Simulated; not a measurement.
System: CuF$_{2}$.

```
Cu F
1.0
    -3.44637    0.01510    0.01418
     0.02084   -4.67982   -0.04772
     0.54123    0.04549    4.73509
Cu F
2 4
Direct
  0.01163 0.99797 0.00288
  0.52550 0.47327 0.50982
  0.05409 0.68672 0.27848
  0.44625 0.19993 0.19153
  0.95327 0.27982 0.70907
  0.52322 0.78777 0.78721
```

Space group P1; a generated structure, not necessarily the stable one; not relaxed (largest force 1.3 eV/Å); computed pressure about −9 GPa in this cell; not the lowest SCF solution found, which lies 6 meV/atom lower; site moments Cu: +0.8 μB (×2) in one cell of 6 atoms, with smaller moments on F (up to +0.11 μB) (parallel moments (a ferromagnetic arrangement) in this solution); spin-polarised.

Theory: DFT, PAW plane waves, r2SCAN.

Question: What can the converged electron localisation function tell about the bonding?

Answer: Cu–F (1.94 Å): the ELF peaks at about 0.80 in the valence shell of F, 0.6 Å from its nucleus, and is about 0.15 at the midpoint (no shared electron pair shows on this line).

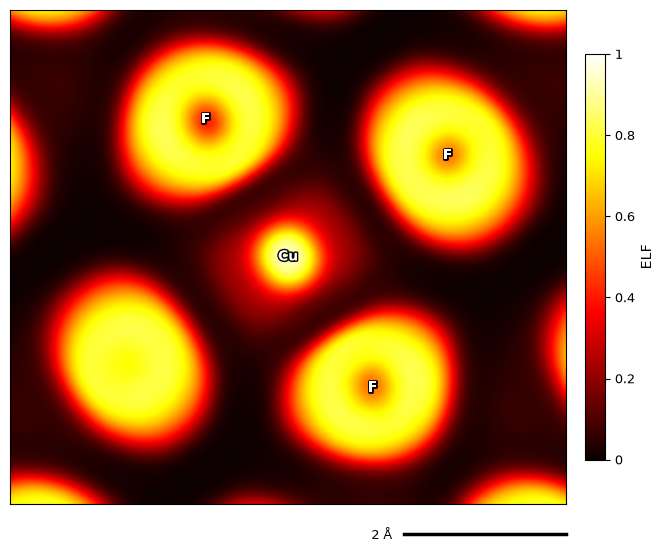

Computed electron localisation function on the (111) plane of the conventional cell. Atoms just off the plane (F, 0.4 Å away) can leave unmarked features too.

Core electrons are frozen (PAW), and the valence fields are smoothed inside the atomic spheres.

The run behind this (6 atoms in its input) needed 99 s on one thread (processor not recorded). The program was a development build.
